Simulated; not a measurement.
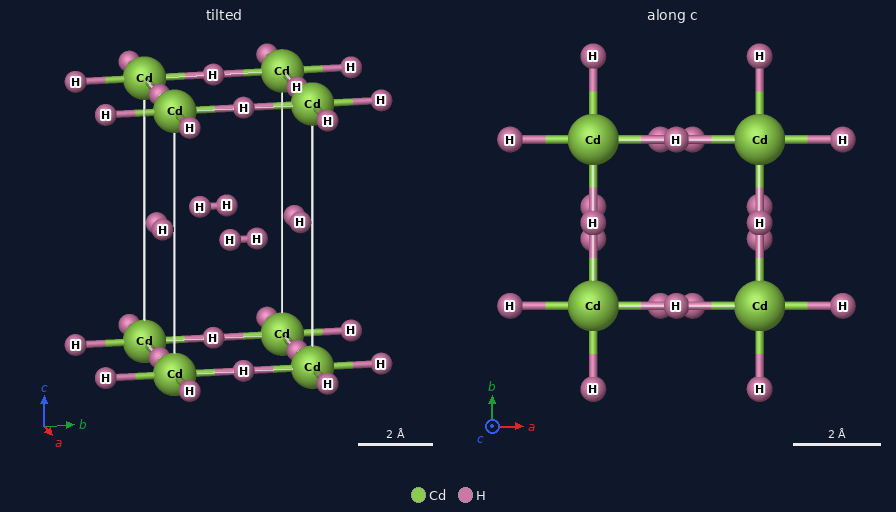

Shown here is a ball-and-stick view of the crystal, taken slightly off an axis and along the c axis. The conventional unit cell is drawn as a box. A few atoms beyond the faces are included. Cell: a = 3.86 Å, b = 3.86 Å, c = 7.41 Å, α = 90.00°, β = 90.00°, γ = 90.00°.

The structure was taken from a random cell made by a generator, so it need not be a real form of the compound. Earlier steps of the study may have refined or changed the cell and positions. A calculation with the program used it as input.

**What is this?**

Formula: CdH₆. The symmetry is that of P4/mmm (No. 123), on a primitive tetragonal lattice. Counting shared atoms by their share gives 1 Cd, 6 H, or 7 atoms. The coordination shell of Cd holds four H in a square planar arrangement at about 1.9 Å. H takes two kinds of site: 4m with one H at about 0.7 Å; 2f with two Cd in a linear arrangement at about 1.9 Å.

The numbers come from DFT PBE, scalar-relativistic, plane waves, PAW, using an energy cutoff of 420 eV, k-mesh 10×10×6, Gaussian smearing of 0.1 eV, no spin polarisation.

**How large a gap does the method give, if there is one?**

No gap: in this calculation bands cross the Fermi level.

**State the Bader charges by element.**

Cd +0.64 e; H -0.31 to 0.00 e.

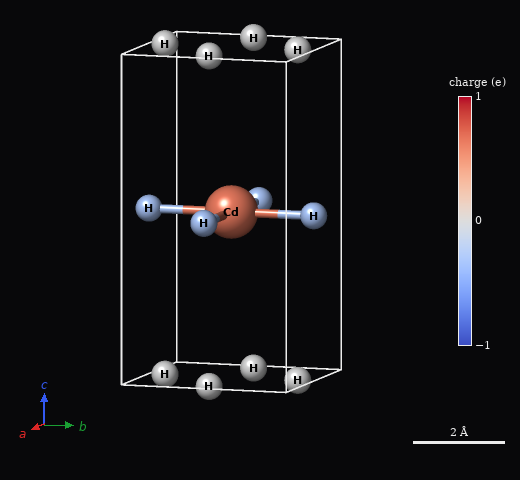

The atoms coloured by those charges. The run's cell of 7 atoms is drawn, so axes and origin can differ from the first picture.

**Do the forces and the stress vanish for this geometry?**

Yes. All forces vanish to within 0.01 eV/Å. The pressure is 0.0 GPa, close to zero.

Time and hardware: the PBE single point behind this (7 atoms in its input) took 76 s of wall time on one thread of Intel Xeon Platinum 8488C (Sapphire Rapids), with a peak memory of 0.65 GiB. Command: `dft run input.yaml --threads 1 --pin off --max-ram 2048MiB --backend cpu --events-out ev --progress --plain --runs-dir out`. The host was shared, and the program was a development build.
